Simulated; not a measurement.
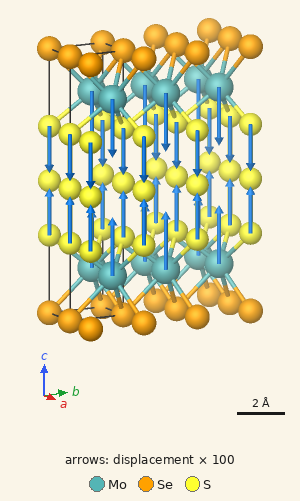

A relaxation of solid Mo2SeS3 (a generated structure, set up in P-6m2). The starting structure is drawn; blue arrows show the displacements (the part carried along by the change of the cell is left out), 100 times their true length.

The picture is a ball-and-stick view of the cell of the calculation, repeated 2 × 3 × 1 with one cell outlined, seen slightly off an axis.

Theory: DFT PBE, scalar-relativistic, plane waves, PAW.

Input file:
```yaml
crystal:
  lattice:
    - [3.2710125561, 0.0, 0.0]
    - [-1.635506278, 2.8327799697, 0.0]
    - [0.0, 0.0, 11.3984614178]
  atoms:
    - { symbol: Mo, position: [0.3333333333, 0.6666666667, 0.1660394211] }
    - { symbol: Mo, position: [0.3333333333, 0.6666666667, 0.8339605789] }
    - { symbol: Se, position: [0.0, 0.0, 0.0] }
    - { symbol: S, position: [0.0, 0.0, 0.5] }
    - { symbol: S, position: [0.0, 0.0, 0.2939959462] }
    - { symbol: S, position: [0.0, 0.0, 0.7060040538] }
basis:
  ecutwfc: 420
kpoints:
  mp_grid: { grid: [12, 12, 4] }
hamiltonian:
  xc: pbe
scf:
  occupations: { method: gaussian, width: 0.1 }
output:
  forces: true
  stress: true
  eigenvalues: true
relax:
  adjacent_minimum: "off"
  f_tol: 0.01
  max_steps: 80
  cell: { stress_tol: 0.05 }
```

Run as
```bash
dft run input.yaml --threads 1 --pin off --max-ram 2560MiB --backend cpu --events-out ev --progress --plain --runs-dir out
```

What did the optimiser do to the structure, and how much energy did it gain?

Answer. The largest moves relative to the cell, 0.025 Å, are those of Mo1 and Mo2. Mo1 goes along +c. By element the largest moves are Mo 0.025 Å, S 0.020 Å. Se stays in place. The drawn cell changes as follows: a = b 3.271 → 3.250 Å (−0.6 %), c 11.398 → 11.476 Å (+0.7 %); the volume changes by −0.6 %. Among the contacts that change: Mo1–Se3 2.674 → 2.692 Å, Mo1–S5 2.386 → 2.380 Å, S4–S5 2.348 → 2.344 Å. The space group stays P-6m2 (No. 187). After 4 accepted moves (5 points after the start) the energy has fallen by 1.4 meV per atom. The largest force component goes from 0.14 to 0.0036 eV/Å. The pressure goes from −0.22 to 0.00 GPa. The SCF was repeated once at an unchanged geometry on a basis and grid sized afresh for the cell, which shifted the energy by less than 0.05 meV per atom at most. Cost: 3.9 min on 1 thread of Arm Neoverse N1 (shared host), peak memory 0.47 GiB.
